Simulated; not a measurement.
System: YN, space group Fm-3m (No. 225), 2 atoms in the cell, rocksalt type.

```cif
data_structure
_symmetry_space_group_name_H-M 'P 1'
_symmetry_Int_Tables_number 1
_cell_length_a 3.4621
_cell_length_b 3.4621
_cell_length_c 3.4621
_cell_angle_alpha 60.000
_cell_angle_beta 60.000
_cell_angle_gamma 60.000
_cell_volume 29.34
loop_
_atom_site_label
_atom_site_type_symbol
_atom_site_fract_x
_atom_site_fract_y
_atom_site_fract_z
_atom_site_occupancy
Y1 Y 0.00000 0.00000 0.00000 1
N1 N 0.50000 0.50000 0.50000 1
```

Level of theory: DFT, HSE06, plane waves, PAW, no spin polarisation, 6×6×6 k mesh, 420 eV cutoff.

What will the density of states look like?

There is a gap; over the k points computed it is 1.09 eV (indirect; the smallest direct gap is 1.56 eV). The upper group of valence states starts about 4.5 eV under the valence-band top, with a gap beneath it; it holds about 6 electrons a cell. Within the window shown, the tallest peak of the filled states lies 1.9 eV under the valence-band top, at about 4.3 states per eV and cell.

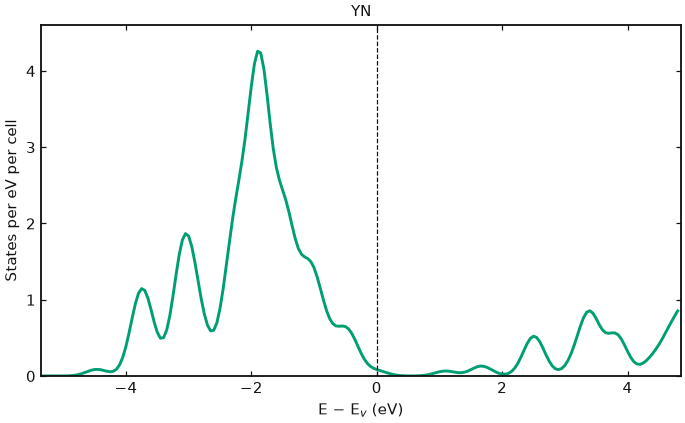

Density of states. Energies are counted from the top of the valence band. The curve is built from the levels of the k mesh with Gaussians 0.4 eV wide, which also blur the band edges.

The HSE06 single point behind this (2 atoms in its input) needed 20 s of wall time on 2 threads of Arm Neoverse V2. The command was `dft run input.yaml --threads 2 --pin off --max-ram 2211MiB --backend cpu --events-out ev --progress --plain --runs-dir out`. The host was shared, and the program was a development build.
